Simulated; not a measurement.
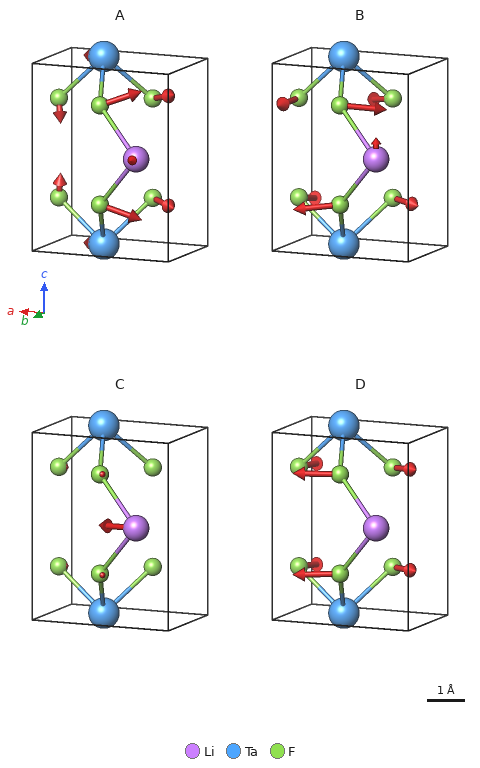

Four optical modes of solid LiTaF$_{6}$ (a generated structure) at the zone centre, in no order (one member of each degenerate set). The red arrows are the displacements of the atoms (eigenvector over the root of the mass), of arbitrary overall length and sign. Style: ball-and-stick. Shown: the cell of the calculation, from a free direction.

Level of theory: DFT PBE, scalar-relativistic, plane waves, PAW. Set-up: plane-wave cutoff 420 eV; k-point mesh 6 × 6 × 6; occupations fixed; no spin polarisation.

Frequencies are those without the non-analytic (LO–TO) term.

Order them from the lowest to the highest frequency (imaginary ones first).

B (68 cm⁻¹), D (131 cm⁻¹), C (183 cm⁻¹), A (251 cm⁻¹). D, A′: The Li and Ta atoms stay at rest; atoms of one kind move against one another, with no net shift of their sublattice; it mainly bends the F–Li, F–Ta bonds. C, E′: The Ta atoms hardly move; the kinetic energy is shared as Li 93 %, F 6 %, Ta 1 %. A, E′: It mainly bends the F–Li, F–Ta bonds; the kinetic energy is shared as F 75 %, Ta 25 %. Not drawn: 1 imaginary level (33i cm⁻¹), so the structure is unstable.

Cost: the PBE phonon run behind this took 23 min (wall time) on one thread of Arm Neoverse V1, with a peak memory of 1.8 GiB. Command: `dft run input.yaml --threads 1 --pin off --max-ram 2560MiB --backend cpu --events-out ev --progress --plain --runs-dir out`. The host was shared, so the time is rough. The program was a development build.
